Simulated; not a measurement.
AlIn₃As₄

```xyz
8
Lattice="6.0659 0.0000 0.0000 0.0000 6.0659 0.0000 0.0000 0.0000 6.0659" Properties=species:S:1:pos:R:3 pbc="T T T"
Al    0.0000    0.0000    0.0000
As    1.4494    1.4494    1.4494
In    3.0330    3.0330    0.0000
As    4.6165    4.6165    1.4494
In    3.0330    0.0000    3.0330
As    4.6165    1.4494    4.6165
In    0.0000    3.0330    3.0330
As    1.4494    4.6165    4.6165
```

Space group P-43m; started from the ordered alloy on zincblende lattice prototype, which need not be the ambient phase.

Computed with DFT, PBE, plane waves, PAW.

Core electrons are frozen (PAW), and the valence fields are smoothed inside the atomic spheres.

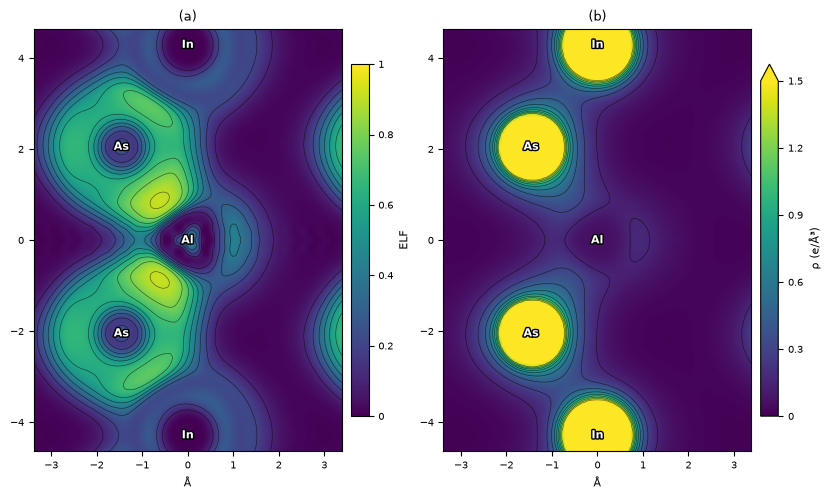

Figure 1. (a) electron localisation function; (b) valence pseudo-density on the (101) plane of the conventional cell.

Describe what can be read from this map.

Answer. The section cuts through Al, As and In sites. Al–As (2.51 Å): the density is about 0.44 e/Å³ at the midpoint; the ELF peaks at about 0.90 between the atoms, as expected for localised, covalent bonding. In–As (2.67 Å): ρ is about 0.39 e/Å³ halfway; the ELF peaks at about 0.75 between the atoms: localised, covalent bonding. Between the atoms the lowest density in this plane is 0.01 e/Å³.

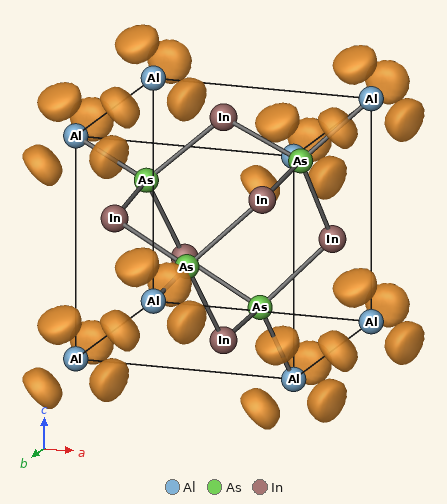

Figure 2. Isosurface of the ELF at 0.8 (orange), seen at an oblique angle. Core shells and regions of very low density are left out. Sticks mark near contacts.

Where are the electrons localised?

Answer. At this value the surface marks out four regions between bonded Al–As atoms (shared pairs), counted in one cell of 8 atoms. Regions shared between cells count once.

Time and hardware: the PBE relaxation behind this (8 atoms in its input) took 27 s of wall time on 4 threads of AMD EPYC 7R43 (Zen 3), with a peak memory of 0.73 GiB. The command was `dft run input.yaml --threads 4 --pin off --max-ram 6451MiB --backend cpu --events-out ev --progress --plain --runs-dir out`. The host was shared, and the program was a development build.
